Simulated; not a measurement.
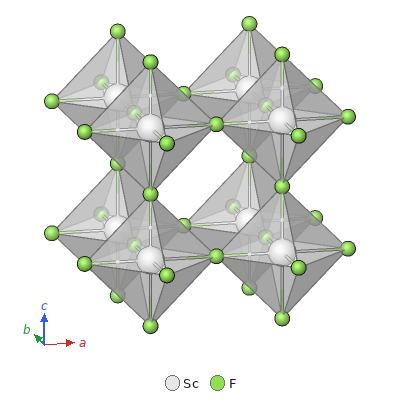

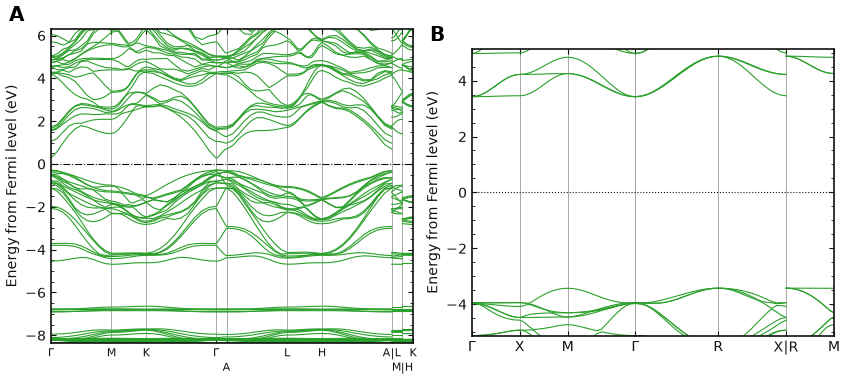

The first picture shows a structure, the second two computed band structures of different materials (energies from the Fermi level, put mid-gap where there is a gap). The structure was calculated with DFT r2SCAN, scalar-relativistic, plane waves, PAW, no spin polarisation.

Q: Which plot belongs to the structure shown?

A: B. The structure is ScF$_{3}$, space group Pm-3m, 4 atoms in the cell, and the calculation gives a gap of 6.8 eV. The other plot: A is ZnCd$_{5}$Te$_{6}$, space group P3m1 (No. 156), 12 atoms in the cell (PBE, gap 0.6 eV).

Timing: of two timed runs behind this, the shorter took 64 s of wall time and the longer 3.6 min, on 1 to 4 threads of Arm Neoverse N1 or Intel Xeon Platinum 8375C (Ice Lake). Shared hosts; development build.
